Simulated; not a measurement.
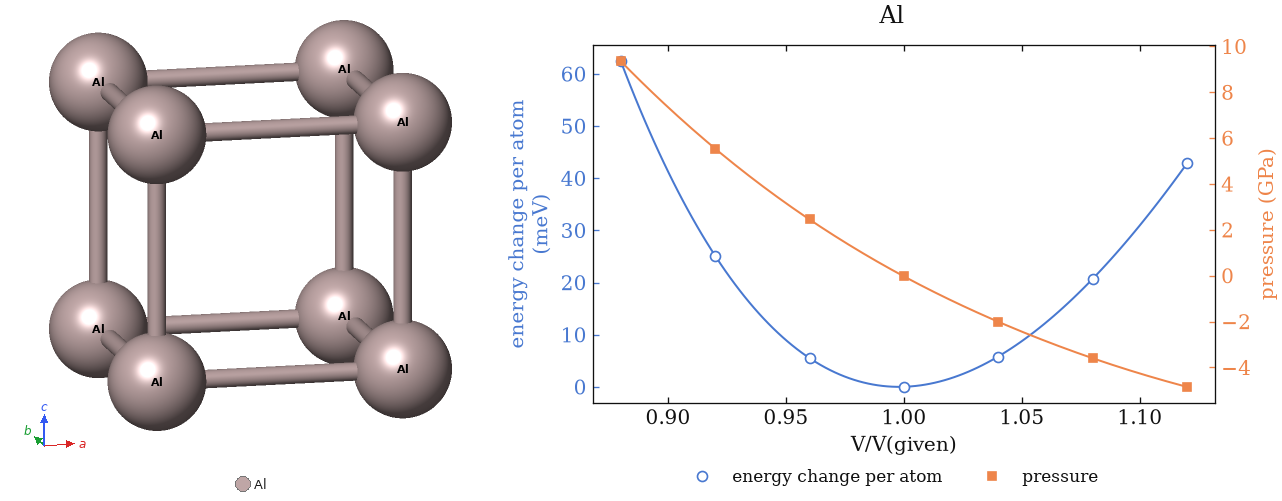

The plot gives the computed energy change per atom and pressure against V/V(given) for Al, space group Pm-3m (No. 221). The conventional cell is drawn beside the plot.

Starting cell:
```xyz
1
Lattice="2.7353 0.0000 0.0000 0.0000 2.7353 0.0000 0.0000 0.0000 2.7353" Properties=species:S:1:pos:R:3 pbc="T T T"
Al    0.0000    0.0000    0.0000
```

Method: plane-wave DFT, scalar-relativistic PAW made under PBE with cores redone for the functional, no dispersion; the given relaxed cell is scaled uniformly, energy at zero smearing counts from the unscaled cell, pressure at the given Fermi-Dirac smearing is positive in compression. Level: revPBE, no spin polarisation.

wave cutoff 420 eV; smearing width 0.1 eV; k mesh 13×13×13.

V(given) is 20.46 Å³/atom.

Give the fitted equation-of-state parameters.

A third-order Birch–Murnaghan fit gives V0 = 20.42 Å³/atom, B0 = 55.6 GPa and B′ = 4.5.

How does the pressure vary with V/V(given)?

It falls from 9.35 GPa at V/V(given) 0.88 to −4.85 GPa at 1.12, and changes sign near 1.00.

Cost: 7 timed runs behind this (revPBE equation of state) took 0.52 to 1.1 s of wall time each (median 0.69 s), on 2 threads of Arm Neoverse V1. The hosts were shared, so the times are rough. The program was a development build.
